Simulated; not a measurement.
NiGe$_{3}$

Input file:

```
crystal:
  lattice:
    - [0.0, 5.5597855021, 5.5597855021]
    - [5.5597855021, 0.0, 5.5597855021]
    - [5.5597855021, 5.5597855021, 0.0]
  atoms:
    - { symbol: Ni, position: [0.5, 0.5, 0.5], spin: 1.42 }
    - { symbol: Ni, position: [0.75, 0.75, 0.75], spin: 1.42 }
    - { symbol: Ge, position: [0.125, 0.125, 0.125] }
    - { symbol: Ge, position: [0.125, 0.125, 0.625] }
    - { symbol: Ge, position: [0.125, 0.625, 0.125] }
    - { symbol: Ge, position: [0.625, 0.125, 0.125] }
    - { symbol: Ge, position: [0.25, 0.25, 0.25] }
    - { symbol: Ge, position: [0.0, 0.0, 0.0] }
basis:
  ecutwfc: 420
kpoints:
  mp_grid: { grid: [6, 6, 6] }
  band_path:
    path:
      - [[0.0, 0.0, 0.0], [0.5, 0.0, 0.5], [0.625, 0.25, 0.625]]
      - [[0.375, 0.375, 0.75], [0.0, 0.0, 0.0], [0.5, 0.5, 0.5], [0.5, 0.25, 0.75], [0.5, 0.0, 0.5]]
    npoints: 14
hamiltonian:
  xc: pbe
scf:
  occupations: { method: gaussian, width: 0.1 }
  n_extra_bands: 20
output:
  forces: true
  stress: true
  eigenvalues: true
  populations: true
  dos: { projected: true, de: 0.02, nscf_kmesh: { grid: [8, 8, 8] } }
  bader: true
  write_density: true
  write_potential: true
  elf: true
  volumetric_format: npy
magnetization:
  spin_polarized: true
checkpoint:
  read: start.run
  write: ck
  compress: false
  write_wavefunctions: false
  write_every: 100000
```

Launched as:

```sh
dft run input.yaml --threads 1 --pin off --max-ram 2560MiB --backend cpu --events-out ev --progress --plain --runs-dir out
```

Below, planes, directions and counts refer to the conventional cell (a = 11.12 Å, b = 11.12 Å, c = 11.12 Å, α = 90.00°, β = 90.00°, γ = 90.00°).

Space group Fd-3m; a structure generated by program, which may or may not match a known phase; the program warned that a lower state may break the symmetry and this state isn't the lowest known; spin-polarised.

The calculation used an electronic-structure code, DFT PBE, scalar-relativistic, plane waves, PAW.

In a PAW calculation such maps are meaningful between the atoms, not at the nuclei.

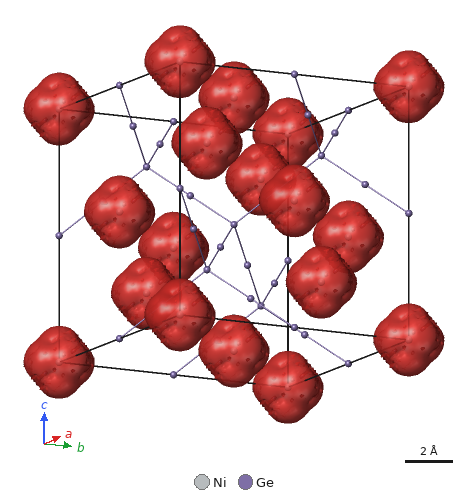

Figure 1. Isosurfaces of the magnetisation density (up minus down) at +0.008 (red) and −0.008 e/Å³ (blue), seen at an oblique angle. Sticks mark near contacts.

> Which atoms carry the moments, and with what signs?

The largest spin moments sit on Ni: +1.3 μB (×8) in one cell of 32 atoms: parallel main moments (a ferromagnetic arrangement) in this solution. The cell of the calculation (8 atoms) carries 2.6 μB of net spin moment.

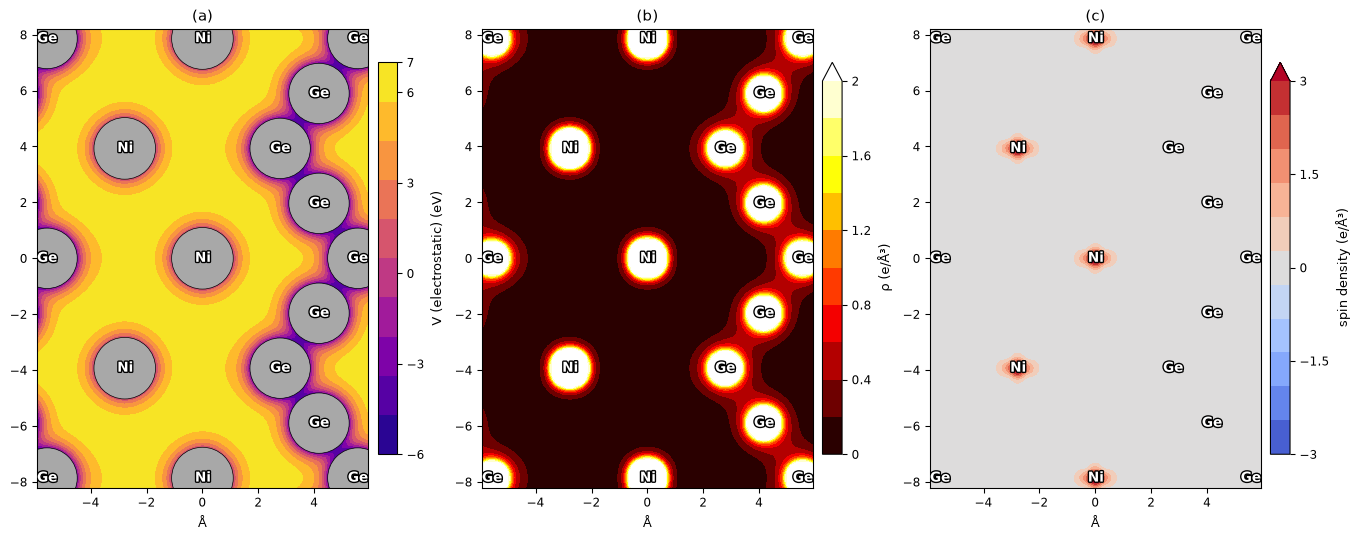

Figure 2. (a) electrostatic potential (local pseudopotential plus Hartree) felt by an electron; (b) valence electron density; (c) spin density on the (110) plane of the conventional cell. Grey discs cover the atomic cores in the potential map.

> Interpret the plot.

- The section cuts through Ni and Ge sites.
- Ge–Ge (2.41 Å): ρ at the midpoint is about 0.49 e/Å³.
- The density dies away to nearly zero in the voids.
- Outside the cores the potential energy rises away from the atoms and is highest about 2.7 Å from the nearest atoms; its zero is arbitrary.

> Metal or insulator at this level of theory?

It is gapless in this calculation (a metal or semimetal).

> Which way does charge flow, and how much by Bader's partition?

Very little charge moves. Bader charges: Ni +0.08 and Ge −0.03 e.

The PBE single point behind this (8 atoms in its input) took 14 min of wall time on one thread of Arm Neoverse V1, with a peak memory of 2.1 GiB. The host was shared with other jobs. The program was a development build.
